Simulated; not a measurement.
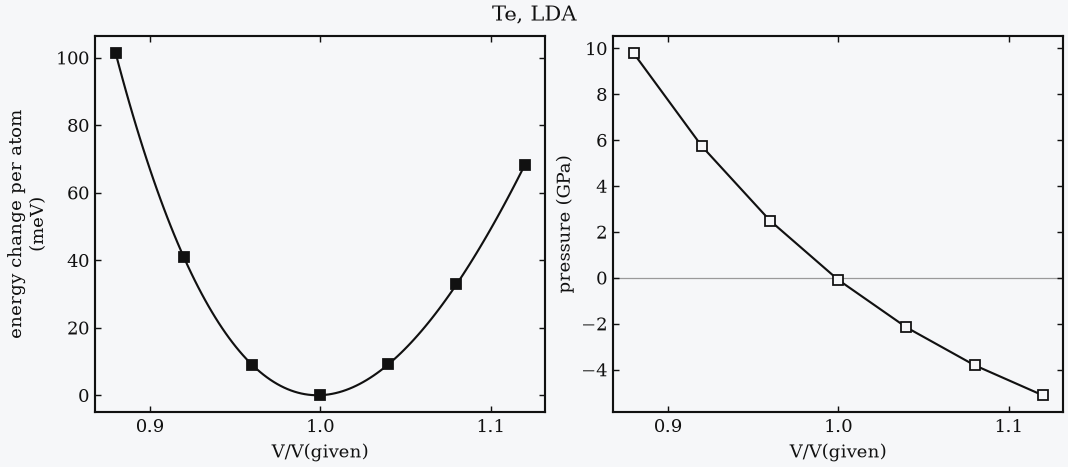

The picture above shows the energy change per atom and pressure against V/V(given) for Te, space group P3_121 (No. 152).

Cell as given: a = 4.297 Å, b = 4.297 Å, c = 5.904 Å, α = 90.00°, β = 90.00°, γ = 120.00°; 3 atoms.

Calculation: plane-wave DFT, scalar-relativistic PAW made under PBE with cores redone for the functional, no dispersion; the given relaxed cell is scaled uniformly, energy at zero smearing counts from the unscaled cell, pressure at the given Fermi-Dirac smearing is positive in compression. Level: LDA, no spin polarisation.

- wave cutoff: 420 eV
- smearing width: 0.05 eV
- k mesh: 8×8×5

V(given) is 31.46 Å³/atom.

The numbers behind the figure:

```json
{"V/V(given)": "0.88", "energy change per atom (meV)": "101", "pressure (GPa)": "9.78"}
{"V/V(given)": "0.92", "energy change per atom (meV)": "41", "pressure (GPa)": "5.73"}
{"V/V(given)": "0.96", "energy change per atom (meV)": "9", "pressure (GPa)": "2.49"}
{"V/V(given)": "1.00", "energy change per atom (meV)": "0", "pressure (GPa)": "-0.09"}
{"V/V(given)": "1.04", "energy change per atom (meV)": "9", "pressure (GPa)": "-2.16"}
{"V/V(given)": "1.08", "energy change per atom (meV)": "33", "pressure (GPa)": "-3.81"}
{"V/V(given)": "1.12", "energy change per atom (meV)": "68", "pressure (GPa)": "-5.12"}
```

Keep in mind: bonds stretch with the cell, so the curve is stiffer than the relaxed crystal.

Timing: 7 timed runs behind this (inputs of 3 atoms) took 7.5 to 8.2 s of wall time each (median 7.8 s), on 2 threads (processor not recorded). The program was a development build.
